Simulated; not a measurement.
# SiRu$_{2}$: what the fields show

Input

```
crystal:
  lattice:
    - [5.1133918451, 0.0, 0.0]
    - [0.0, 3.9147042277, 0.0]
    - [0.0, 0.0, 7.2318652747]
  atoms:
    - { symbol: Si, position: [0.6973911751, 0.25, 0.5983637741] }
    - { symbol: Si, position: [0.8026088249, 0.75, 0.0983637741] }
    - { symbol: Si, position: [0.1973911751, 0.25, 0.9016362259] }
    - { symbol: Si, position: [0.3026088249, 0.75, 0.4016362259] }
    - { symbol: Ru, position: [0.6683864431, 0.25, 0.9345469109] }
    - { symbol: Ru, position: [0.8316135569, 0.75, 0.4345469109] }
    - { symbol: Ru, position: [0.4830250387, 0.75, 0.7135159603] }
    - { symbol: Ru, position: [0.0169749613, 0.25, 0.2135159603] }
    - { symbol: Ru, position: [0.1683864431, 0.25, 0.5654530891] }
    - { symbol: Ru, position: [0.3316135569, 0.75, 0.0654530891] }
    - { symbol: Ru, position: [0.9830250387, 0.75, 0.7864840397] }
    - { symbol: Ru, position: [0.5169749613, 0.25, 0.2864840397] }
basis:
  ecutwfc: 420
kpoints:
  mp_grid: { grid: [6, 8, 4] }
hamiltonian:
  xc: pbe
scf:
  occupations: { method: gaussian, width: 0.1 }
output:
  forces: true
  stress: true
  eigenvalues: true
  write_density: true
  write_potential: true
  elf: true
  volumetric_format: npy
relax:
  adjacent_minimum: "off"
  f_tol: 0.01
  max_steps: 30
  cell: { stress_tol: 0.1, fix: [volume] }
```

Run with:

```sh
dft run input.yaml --threads 1 --pin off --max-ram 2560MiB --backend cpu --events-out ev --progress --plain --runs-dir out
```

Below, planes, directions and counts refer to the conventional cell (a = 5.10 Å, b = 3.92 Å, c = 7.24 Å, α = 90.00°, β = 90.00°, γ = 90.00°).

The fields are those of the run's last geometry, not of the input's.

Space group Pnma; a generated structure, not necessarily the stable one; changed on purpose from its base cell (volume × 0.91, shape and atoms relaxed); computed pressure about 30 GPa in this cell; computed without spin polarisation.

Level of theory: DFT PBE, scalar-relativistic, plane waves, PAW.

In a PAW calculation such maps are meaningful between the atoms, not at the nuclei.

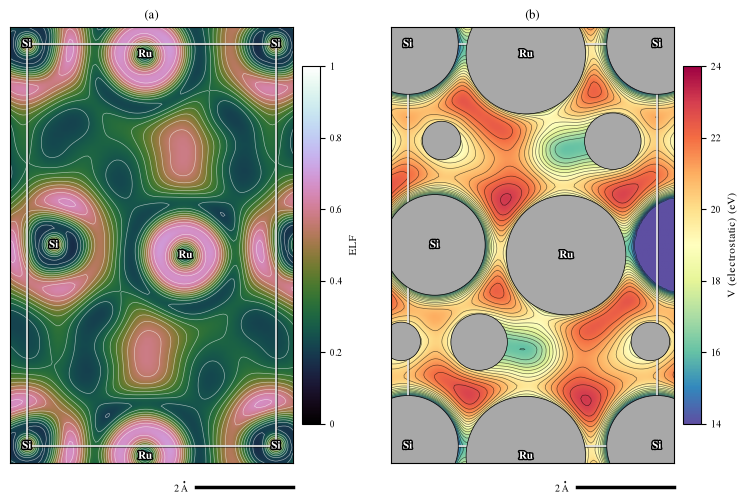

Figure 1. (a) electron localisation function; (b) electrostatic potential energy of an electron on the (011̄) plane of the conventional cell. Grey discs cover the atomic cores in the potential map.

> What do the fields say about this system?

The plane passes through Si and Ru nuclei.
Si–Ru (2.43 Å): the ELF peaks at about 0.65 in the valence shell of Si, 0.9 Å from its nucleus, and is about 0.45 at the midpoint.
Si–Ru (2.70 Å): the ELF peaks at about 0.55 in the valence shell of Si, 0.9 Å from its nucleus, and drops to about 0.20 between the two atoms; no localised pair shows between them.
The features right at Ru lie inside the PAW spheres, where the map follows smoothed inner orbitals and isn't to be read closely.
Outside the cores the potential energy rises away from the atoms and is highest about 1.6 Å from the nearest atoms; its zero is arbitrary.

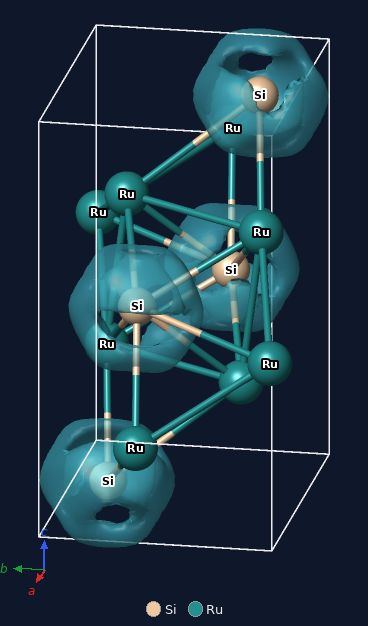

Figure 2. Isosurface of the electron localisation function at 0.55 (cyan), seen at an oblique angle. Core shells and regions of very low density are left out. Sticks mark near contacts.

> What do the ELF domains correspond to?

At this value the surface marks out four regions wrapped around Si (the valence shell of each), counted in one cell of 12 atoms. Any copies at cell faces, edges or corners count once. Profiles from the grid: Si–Ru (2.39 Å): the ELF peaks at about 0.60 in the valence shell of Si, 0.9 Å from its nucleus, and is about 0.40 at the midpoint. Ru–Ru (2.60 Å): the ELF is about 0.30 at the midpoint.

> Does the calculation make it a metal, or give it a gap?

It has no gap at the Fermi level at this level of theory.

Run time: the PBE fixed-volume relaxation behind this (12 atoms in its input) took 4.3 min (wall time) on one thread of Intel Xeon Platinum 8375C (Ice Lake), with a peak memory of 0.85 GiB. The host was shared, so the time is rough. The program was a development build.
